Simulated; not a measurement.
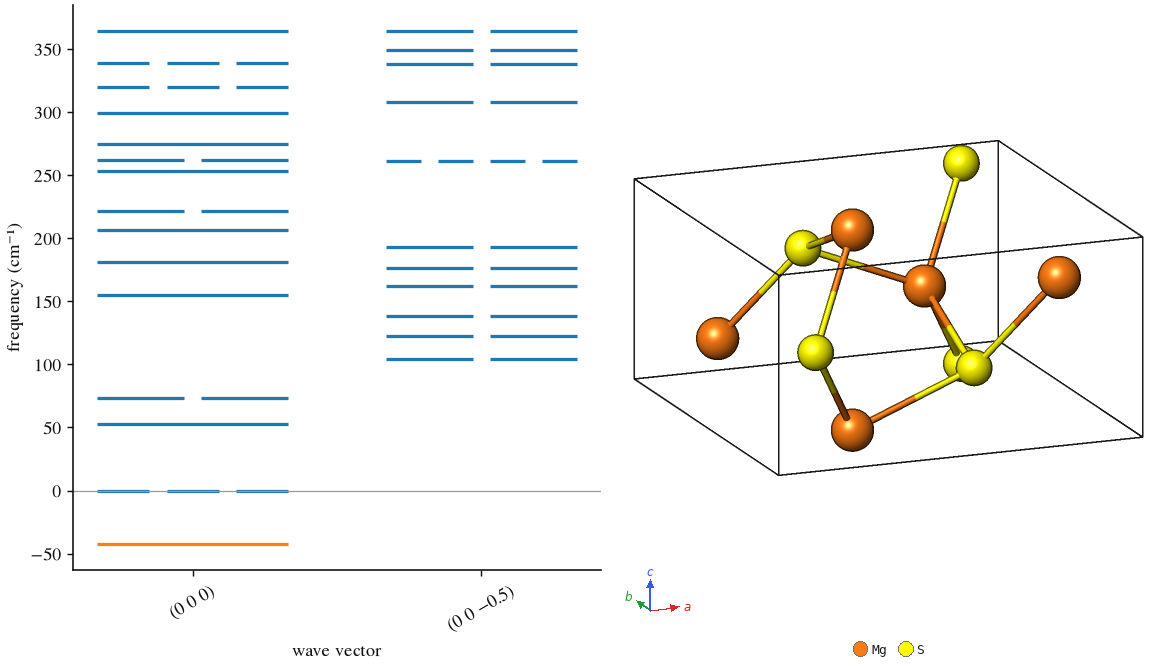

The picture above shows the phonon frequencies at several wave vectors (in fractions of the reciprocal vectors of the given cell) for MgS, space group P4_12_12 (No. 92) (cell built by us, not taken from a database). Imaginary frequencies are drawn as negative. The cell is drawn beside the plot.

Structure:
```xyz
8
Lattice="6.9683 0.0000 0.0000 0.0000 6.9683 0.0000 0.0000 0.0000 3.6923" Properties=species:S:1:pos:R:3 pbc="T T T"
Mg    4.6270    4.6270    1.8462
Mg    1.1428    5.8255    0.9231
Mg    2.3413    2.3413    0.0000
Mg    5.8255    1.1428    2.7693
S     5.7949    5.7949    0.0000
S     2.3108    4.6575    2.7693
S     1.1734    1.1734    1.8462
S     4.6575    2.3108    0.9231
```

Method: harmonic phonon frequencies at the irreducible points of a q mesh with atoms at rest in the given cell, q in fractions of the reciprocal cell vectors, no long-range term at q = 0, imaginary frequencies are negative, the first points where there are many; plane waves with PAW datasets. Level: PBE, no spin polarisation.

wave cutoff 420 eV; k mesh 4×4×6; occupations fixed; pressure 0 GPa; phonon method linear response; q mesh 1×1×2.

> What do the frequencies say about stability?

One mode is imaginary at (0 0 0), the softest at 42.3i cm⁻¹, so the structure is dynamically unstable.

> What is the highest frequency?

The highest mode among the wave vectors computed lies at 364.4 cm⁻¹, at (0 0 −0.5) (at the zone centre itself the field of polar modes is left out).

Limits of the calculation: response not fully shown to be converged on the k mesh; vibrations at or below zero.

Run time: the PBE phonon run behind this took 9.1 min of wall time on one thread of Arm Neoverse V1, with a peak memory of 1.7 GiB. The command was `dft run input.yaml --threads 1 --pin off --max-ram 2560MiB --backend cpu --events-out ev --progress --plain --runs-dir out`. The host was shared, and the program was a development build.
